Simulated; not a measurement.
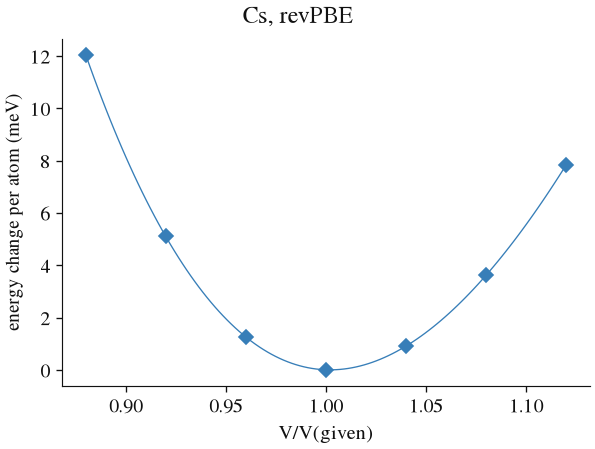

Plotted: energy change per atom against V/V(given) for Cs, space group P6_3/mmc (No. 194).

Structure:
```xyz
4
Lattice="5.6637 0.0000 0.0000 -2.8319 4.9049 0.0000 0.0000 0.0000 18.5893" Properties=species:S:1:pos:R:3 pbc="T T T"
Cs    0.0000    0.0000   18.5893
Cs   -2.8319    4.9049    9.2946
Cs    0.0000    3.2700    4.6473
Cs    2.8319    1.6350   13.9420
```

Calculation: plane-wave DFT, scalar-relativistic PAW made under PBE with cores redone for the functional, no dispersion; the given relaxed cell is scaled uniformly, energy at zero smearing counts from the unscaled cell, pressure at the given Fermi-Dirac smearing is positive in compression. Level: revPBE, no spin polarisation.

wave cutoff 420 eV; smearing width 0.1 eV; k mesh 7×7×2.

V(given) is 129.10 Å³/atom.

From this curve and the settings, what does the calculation give for the pressure at the same points?

The pressure falls from 0.27 GPa at V/V(given) 0.88 to −0.14 GPa at 1.12, and changes sign near 1.01.

```
V/V(given)  pressure (GPa)
      0.88            0.27
      0.92            0.17
      0.96            0.08
      1.00            0.01
      1.04           -0.05
      1.08           -0.10
      1.12           -0.14
```

Timing: 7 timed runs behind this (revPBE equation of state; inputs of 4 atoms) needed 6.1 to 13 s of wall time each (median 7.5 s), on 2 threads of Arm Neoverse V1. The hosts were shared, so the times are rough. The program was a development build.
